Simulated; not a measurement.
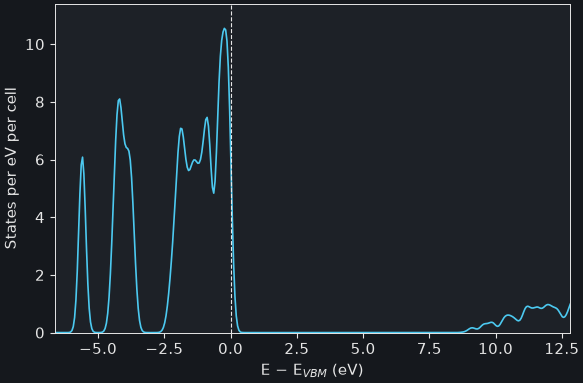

Density of states of NaBF4, space group I-4, 6 atoms in the cell, BPO4-82 type type. Method: DFT, r2SCAN+rVV10, plane waves, PAW, no spin polarisation, 8×8×8 k mesh, Fermi-Dirac smearing of 0.03 eV. Energies are counted from the top of the valence band. The curve is built from the levels of the k mesh with Gaussians 0.3 eV wide, which also blur the band edges.

There is a gap; over the k points computed it is 8.80 eV (indirect; the smallest direct gap is 9.20 eV). The upper group of valence states starts about 2.4 eV under the valence-band top, with a gap beneath it; it holds about 16 electrons a cell. Within the window shown, the tallest peak of the filled states lies 0.2 eV under the valence-band top, at about 11 states per eV and cell.

Timing: the r2SCAN+rVV10 single point behind this (6 atoms in its input) took 19 s on 2 threads of Arm Neoverse V2. The host was shared, so the time is rough. The program was a development build.
